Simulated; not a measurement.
A series of calculations on H₁₄CO₇

## 1. Relaxation

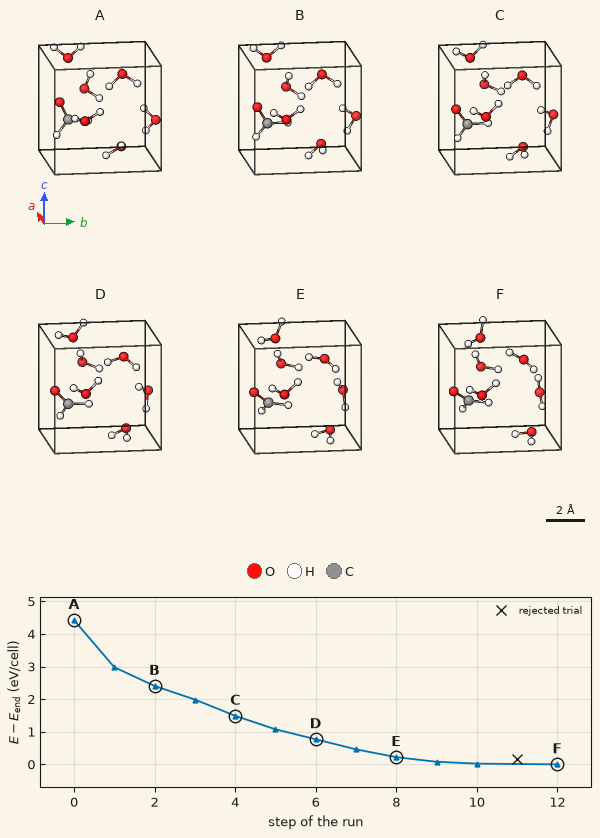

Frames of a relaxation of an amorphous cell of composition H14CO7, marked on the history of the run. Style: ball-and-stick. Shown: the cell of the calculation, from a free direction.

The cell holds 6 H2O + 1 H2CO. The run prepares the start of a later molecular dynamics calculation, from a guessed geometry.

Method: DFT PBE-D3(BJ), scalar-relativistic, plane waves, PAW.

The input:
```yaml
accuracy: low
crystal:
  lattice:
    - [5.777, 0.0, 0.0]
    - [0.0, 5.777, 0.0]
    - [0.0, 0.0, 5.777]
  atoms:
    - { symbol: O, position: [0.1501775, 0.970314, 0.4528718] }
    - { symbol: H, position: [0.0452938, 0.8613818, 0.3804656] }
    - { symbol: H, position: [0.2531974, 0.8735821, 0.5430901] }
    - { symbol: O, position: [0.424041, 0.6885704, 0.1454882] }
    - { symbol: H, position: [0.5864771, 0.7154335, 0.1138276] }
    - { symbol: H, position: [0.3923557, 0.5409965, 0.0724987] }
    - { symbol: O, position: [1.0144037, 0.4373238, 0.2564893] }
    - { symbol: H, position: [0.9839605, 0.5753936, 0.3465971] }
    - { symbol: H, position: [0.9006052, 0.3271321, 0.3114181] }
    - { symbol: O, position: [0.8096313, 0.2469105, 0.914428] }
    - { symbol: H, position: [0.7655261, 0.3599341, 1.0301425] }
    - { symbol: H, position: [0.8869999, 0.1269308, 1.0023397] }
    - { symbol: O, position: [0.4033307, 0.3383677, 0.7140841] }
    - { symbol: H, position: [0.5040713, 0.4100511, 0.8273197] }
    - { symbol: H, position: [0.3315862, 0.4680794, 0.6357446] }
    - { symbol: O, position: [0.7174079, 0.743211, 0.7662274] }
    - { symbol: H, position: [0.6930133, 0.8818856, 0.6752124] }
    - { symbol: H, position: [0.7084133, 0.6189531, 0.6540287] }
    - { symbol: O, position: [0.681088, 0.1492936, 0.5261736] }
    - { symbol: C, position: [0.5251018, 0.206392, 0.3957341] }
    - { symbol: H, position: [0.448255, 0.084977, 0.2698068] }
    - { symbol: H, position: [0.4517175, 0.382799, 0.3960345] }
basis:
  ecutwfc: 420.0
kpoints:
  mp_grid: { grid: [1, 1, 1] }
hamiltonian:
  xc: pbe
  dispersion: d3bj
scf:
  occupations: { method: fermi_dirac, width: 0.05 }
  lower_state_search: "off"
relax:
  f_tol: 0.3
  max_steps: 15
  adjacent_minimum: "off"
output:
  write_density: true
  write_potential: true
  elf: true
  volumetric_format: npy
```

Run as
```bash
dft run input.yaml --threads 1 --pin off --max-ram 3072MiB --backend cpu --events-out ev --progress --plain --runs-dir out
```

**What happens along the run?**

The atom that moves furthest is H12 (1.36 Å along [1 2 −3]). By element the largest moves are H 1.36 Å, O 1.05 Å, C 0.17 Å. The cell stays as it was. Near-neighbour distances that change, for instance: O10–H11 0.969 → 0.998 Å, O16–H17 0.969 → 0.985 Å, O13–H14 0.969 → 0.983 Å, C20–H22 1.104 → 1.115 Å. Bond angles that change, for instance: H8–O7–H9 104.0° → 107.3°, H14–O13–H15 104.0° → 100.8°. The energy falls by 4.427 eV per cell of the calculation in 11 accepted moves (12 points after the start). The largest force component goes from 2.5 to 0.23 eV/Å. The line search rejected the trial step at point 11 of the run, counted from 0. The run took 31 s on 1 thread of Intel(R) Xeon(R) Processor @ 2.70GHz, on a shared host, peak memory 0.36 GiB. From step 0 to 2: O13 moves most (0.36 Å), energy −2.020 eV per cell of the calculation. From step 2 to 4: H8 moves most (0.35 Å), energy −0.916 eV per cell of the calculation. From step 4 to 6: H5 moves most (0.36 Å), energy −0.720 eV per cell of the calculation. From step 6 to 8: H12 moves most (0.34 Å), energy −0.549 eV per cell of the calculation. From step 8 to 12: H12 moves most (0.41 Å), energy −0.221 eV per cell of the calculation.

Limits of the set-up: the program's low-accuracy preset was used; the periodic images lie only 5.8 Å apart, so the values are limited by the cell's size.

## 2. Dynamics

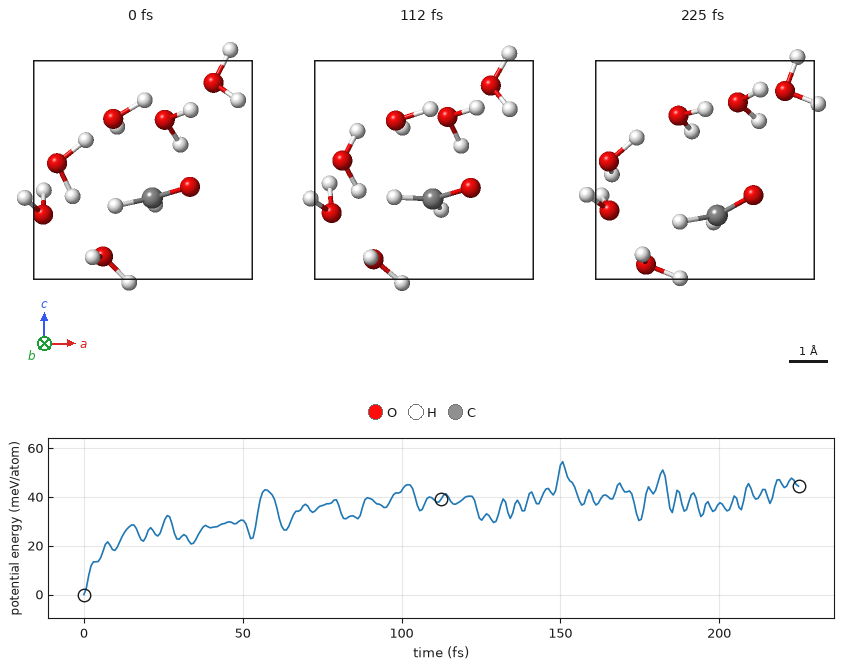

First-principles dynamics of a periodic cell with 6 H2O + 1 H2CO at 1.19 g/cm³, 225 fs long. Frames and the history of the run. A ball-and-stick model of the simulation cell, seen along the b axis.

Level of theory: DFT PBE-D3(BJ), scalar-relativistic, plane waves, PAW. Set-up: plane-wave cutoff 420 eV; k-point mesh 1 × 1 × 1; Fermi-Dirac smearing 0.05 eV; low-accuracy preset; Langevin thermostat (NVT); set temperature 350 K; time step 0.75 fs; friction 0.02 per fs.

Question: What do the frames and curves show?

Answer: Over the second half the temperature averages 354 K (spread ±50 K). The potential energy in the second half lies on average 39.6 meV per atom above the first frame. Root-mean-square distances from the starting positions over the second half, with the common drift of all atoms taken out: H 0.42 Å, O 0.32 Å, C 0.31 Å. The heavy atoms stay within a fraction of a molecule's size of their starting places; so short a run doesn't tell a liquid from a solid.

Limits of the set-up: the program's low-accuracy preset was used; the periodic images lie only 5.8 Å apart, so the values are limited by the cell's size.

The run took 5.7 min on 1 thread of Intel(R) Xeon(R) Processor @ 2.70GHz, with other jobs on the host, peak memory 0.35 GiB.

## 3. Dynamics

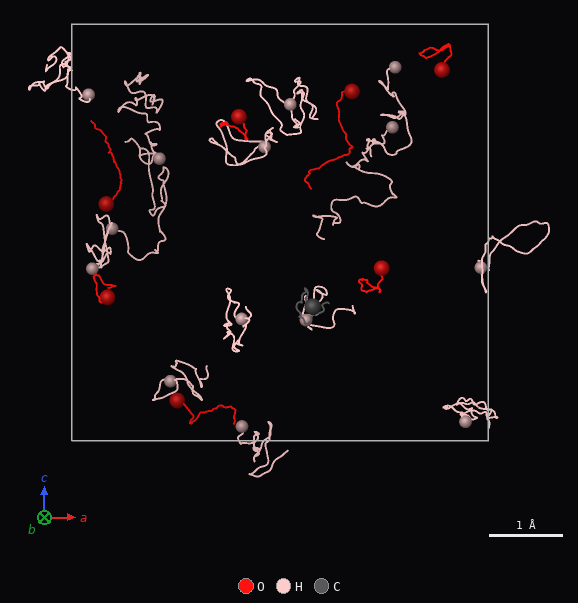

A Born-Oppenheimer molecular dynamics run of a periodic cell with 6 H2O + 1 H2CO at 1.19 g/cm³, 200 fs long. It starts from the last geometry of an earlier run, with fresh velocities. Lines trace each atom's path, in the colour of its element; spheres stand at the starting positions. Seen along the b axis in the simulation cell.

Computed with DFT PBE-D3(BJ), scalar-relativistic, plane waves, PAW. Run with plane-wave cutoff 420 eV; k-point mesh 1 × 1 × 1; Fermi-Dirac smearing 0.05 eV; low-accuracy preset; constant energy (NVE); velocities drawn for 350 K; time step 0.5 fs.

Input file:
```yaml
accuracy: low
crystal:
  lattice:
    - [5.777, 0.0, 0.0]
    - [0.0, 5.777, 0.0]
    - [0.0, 0.0, 5.777]
  atoms:
    - { symbol: O, position: [0.08281779, 0.80436896, 0.56806401] }
    - { symbol: H, position: [0.09686818, 0.96241852, 0.50883992] }
    - { symbol: H, position: [0.21023483, 0.77859257, 0.67701504] }
    - { symbol: O, position: [0.25308886, 0.80486923, 0.09624018] }
    - { symbol: H, position: [0.40844353, 0.79531531, 0.03399413] }
    - { symbol: H, position: [0.23686679, 0.64787322, 0.1427083] }
    - { symbol: O, position: [1.08539819, 0.41869394, 0.34380497] }
    - { symbol: H, position: [1.04929705, 0.5739454, 0.41278512] }
    - { symbol: H, position: [0.98202452, 0.30740698, 0.41558732] }
    - { symbol: O, position: [0.88870932, 0.28795599, 0.89004696] }
    - { symbol: H, position: [0.94516412, 0.31900825, 1.04530773] }
    - { symbol: H, position: [1.04024161, 0.26620432, 0.83040578] }
    - { symbol: O, position: [0.401154, 0.27322742, 0.77735005] }
    - { symbol: H, position: [0.5245338, 0.17037319, 0.80731902] }
    - { symbol: H, position: [0.46270288, 0.41417399, 0.70531497] }
    - { symbol: O, position: [0.67251783, 0.7361704, 0.83828742] }
    - { symbol: H, position: [0.76962379, 0.83520979, 0.75231747] }
    - { symbol: H, position: [0.77618742, 0.61336237, 0.89649732] }
    - { symbol: O, position: [0.74391117, 0.06990831, 0.41383512] }
    - { symbol: C, position: [0.57830556, 0.15507287, 0.32162929] }
    - { symbol: H, position: [0.40778945, 0.0574944, 0.292208] }
    - { symbol: H, position: [0.56210039, 0.33944183, 0.28934728] }
basis:
  ecutwfc: 420.0
kpoints:
  mp_grid: { grid: [1, 1, 1] }
hamiltonian:
  xc: pbe
  dispersion: d3bj
scf:
  occupations: { method: fermi_dirac, width: 0.05 }
  lower_state_search: "off"
md:
  timestep: 0.5
  n_steps: 400
  ensemble: nve
  temperature: 350.0
  initial_velocities: maxwell_boltzmann
  seed: 602292
```

Run as
```bash
dft run input.yaml --threads 1 --pin off --max-ram 3072MiB --backend cpu --events-out ev --progress --plain --runs-dir out
```

**Describe the motion.**

In the second half of the run the atoms are, in the root-mean-square, this far from where they began (common drift taken out): H 0.84 Å, O 0.75 Å, C 0.25 Å. The heavy atoms stay within a fraction of a molecule's size of their starting places; so short a run doesn't tell a liquid from a solid. The total energy stays between −0.094 and 0.16 meV per atom of its start. A straight-line fit has a slope that amounts to +0.0096 meV per atom over 200 fs (under 0.1 % of the mean kinetic energy), and the ripple about it is 1.1 % of the kinetic energy's fluctuation. With a drift under 2 % and a ripple under 7 %, the integration is accurate.

Limits of the set-up: the program's low-accuracy preset was used; the periodic images lie only 5.8 Å apart, so the values are limited by the cell's size.

The run took 6.5 min on 1 thread of Intel(R) Xeon(R) Processor @ 2.70GHz, with other jobs on the host, peak memory 0.34 GiB.
